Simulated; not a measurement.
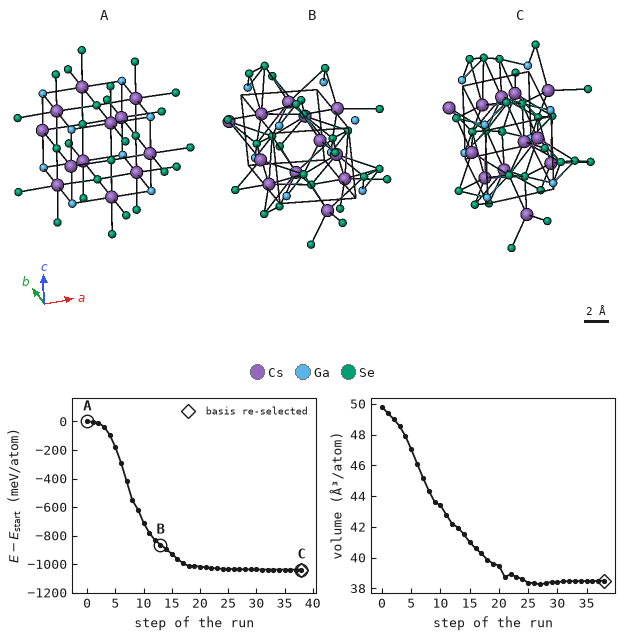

Frames of a relaxation of crystalline Cs3GaSe3 (built on the Ca3PCl3-221 type type), marked on the history of the run. A ball-and-stick model of the cell of the calculation, seen from a free direction.

Case: shaken.

All numbers below come from DFT, PBEsol, plane waves, PAW. Set-up: plane-wave cutoff 420 eV; k-point mesh 4 × 4 × 4; occupations fermi dirac; smearing width 0.05 eV; no spin polarisation; cell and atoms relaxed; force threshold 0.01 eV/Å; at most 120 steps.

Question: What happens along the run?

Answer: The atom that moves furthest relative to the cell is a Cs atom (1.99 Å roughly along [−2 3 1]). By element the largest moves are Cs 1.99 Å, Se 1.93 Å, Ga 0.80 Å. The volume changes by −22.7 %, with a 7.039 → 6.061 Å (−13.9 %), b 7.102 → 7.070 Å (−0.5 %), c 6.976 → 6.524 Å (−6.5 %), α 90.1° → 77.2°, β 90.6° → 88.2°, γ 90.2° → 81.3°. Among the contacts that change: Cs–Se 6.047 → 3.431 Å, Cs–Se 6.101 → 3.534 Å, Cs–Se 6.041 → 3.641 Å, Ga–Se 5.002 → 2.620 Å. New near contacts form, among them: Cs–Se (6.04 → 3.64 Å), Cs–Se (6.05 → 3.43 Å), Cs–Se (6.08 → 3.84 Å), Cs–Se (6.09 → 3.87 Å). Bond angles that change, for instance: Cs–Se–Cs 178.8° → 96.4°, Se–Cs–Se 178.8° → 96.4°, Cs–Se–Cs 178.6° → 116.1°. The space group stays P1 (No. 1). The energy falls by 1038 meV per atom in 37 accepted moves (38 points after the start). Largest force component: 0.12 eV/Å at the start, 0.0073 eV/Å at the end. The pressure goes from −0.22 to 0.00 GPa. The SCF was repeated once at an unchanged geometry on a basis and grid sized afresh for the cell, which shifted the energy by 0.2 meV per atom at most. The run took 12 min on 4 threads of Arm Neoverse V1, with other jobs on the host, peak memory 0.98 GiB. Energy changes below include the shifts from bases selected anew. From step 0 to 13: a Cs atom moves most (1.57 Å), volume −15.8 %, energy −864 meV per atom. From step 13 to 38: Ga and Se atoms move most (0.77 Å), volume −8.3 %, energy −175 meV per atom.
